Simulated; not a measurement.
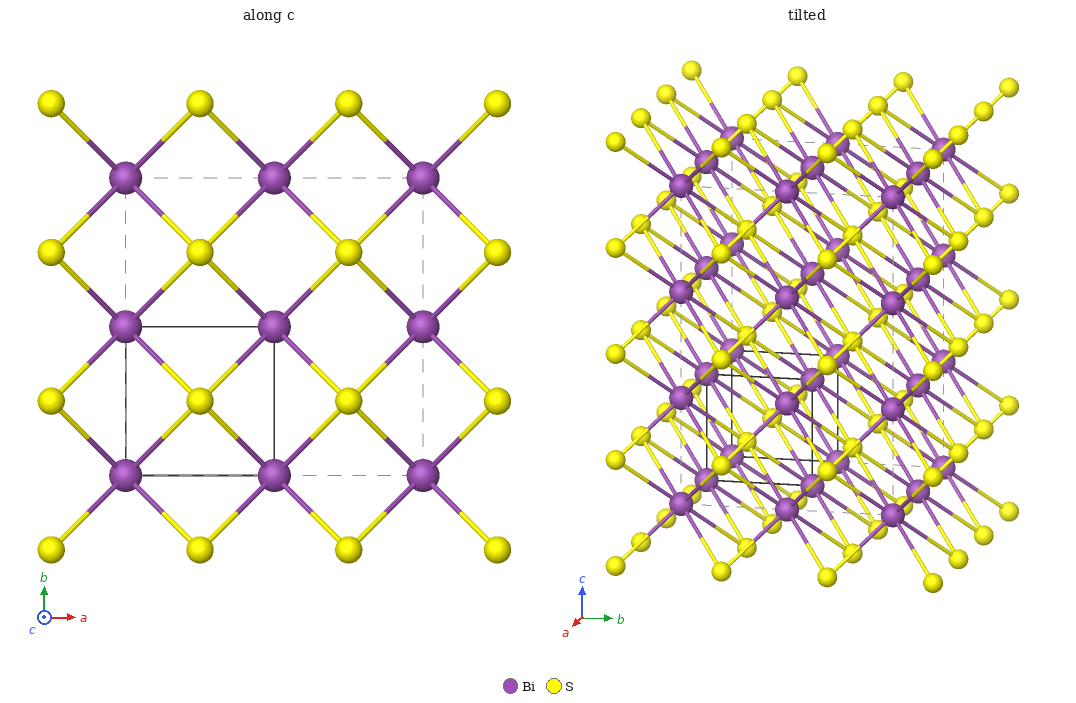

Shown here is a ball-and-stick view of the crystal, taken along the c axis and slightly off an axis. The simulation cell (solid box) is repeated to 2×2×3 cells. Some atoms of the next cells are drawn as well.

The run was set up as follows:
```yaml
crystal:
  lattice:
    - [3.5820819671, 0.0, 0.0]
    - [0.0, 3.5820819671, 0.0]
    - [0.0, 0.0, 3.5820819671]
  atoms:
    - { symbol: Bi, position: [0.0, 0.0, 0.0] }
    - { symbol: S, position: [0.5, 0.5, 0.5] }
basis:
  ecutwfc: 420
  ecutrho_ratio: 4
kpoints:
  mp_grid: { grid: [10, 10, 10] }
hamiltonian:
  xc: pbe
scf:
  occupations: { method: gaussian, width: 0.05 }
output:
  forces: true
  stress: true
  eigenvalues: true
```
Run as:
```sh
dft run input.yaml --threads 2 --pin off --max-ram 2662MiB --backend cpu --events-out ev --progress --plain --runs-dir out
```

Computational set-up: unnamed code, DFT PBE, scalar-relativistic, plane waves, PAW, a kinetic-energy cutoff of 420 eV, a 10×10×10 k-point grid, Gaussian smearing of 0.05 eV, no spin polarisation.

What is the band gap, if any?

Answer. No gap: in this calculation bands cross the Fermi level.

What is the computed pressure?

Answer. The computed pressure is -0.1 GPa, close to zero.

The structure was taken from a structure type filled with these elements by a generator (whether the compound takes this form wasn't checked). The cell was then set to another volume. The program was used for an electronic-structure calculation on it.

Cost: the PBE single point behind this (2 atoms in its input) took 0.76 s on 2 threads of Intel Xeon 6975P-C (Granite Rapids), with a peak memory of 0.37 GiB. The host was shared with other jobs. The program was a development build.
